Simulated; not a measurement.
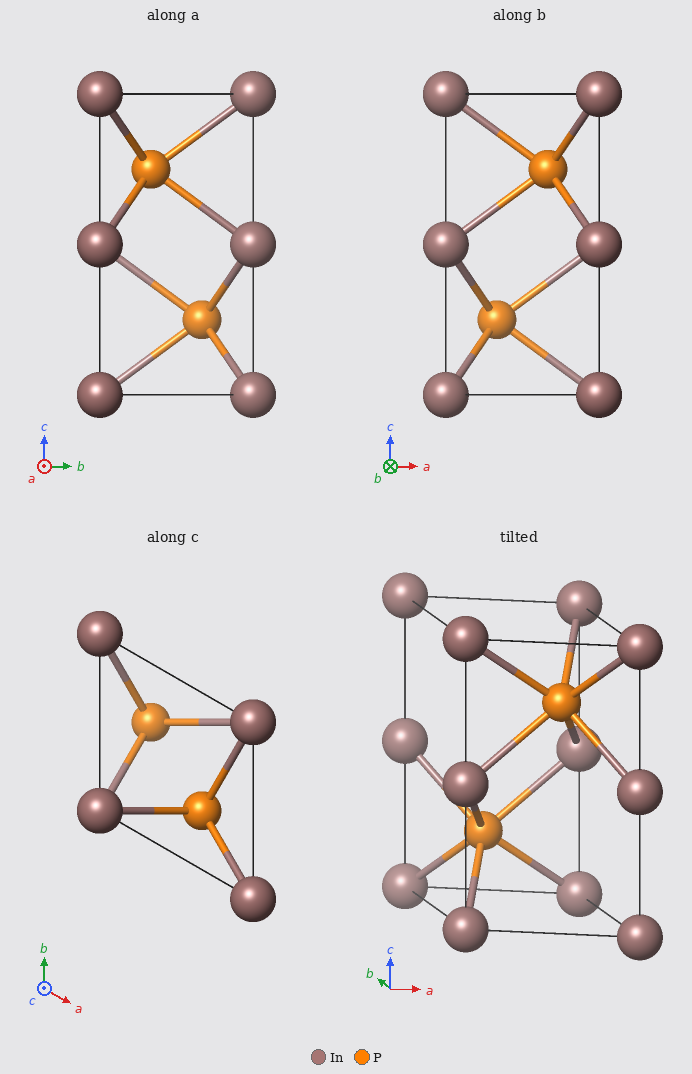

Ball-and-stick drawing of the structure, looking along the a axis, along the b axis, along the c axis and slightly off an axis. Atoms at the boundary of the conventional unit cell (the box) are drawn once for each face, edge or corner they touch.

Lattice parameters: a = 3.853 Å, b = 3.853 Å, c = 6.553 Å, α = 90.00°, β = 90.00°, γ = 120.00°. Put a along x and b in the xy plane.

> Turn the picture into a POSCAR file.

```
In P
1.0
     3.853    0.000    0.000
    -1.927    3.337    0.000
     0.000    0.000    6.553
In P
2 2
Direct
  0.0000 0.0000 0.0000
  0.0000 0.0000 0.5000
  0.3333 0.6667 0.2500
  0.6667 0.3333 0.7500
```

Origin of the cell: a structure type filled with these elements by a generator (whether the compound takes this form wasn't checked). Relaxation method: unnamed code, DFT, r2SCAN, plane waves, PAW.

The r2SCAN relaxation behind this (4 atoms in its input) took 49 s of wall time on 2 threads of Arm Neoverse V1, with a peak memory of 0.63 GiB. The host was shared, so the time is rough. The program was a development build.
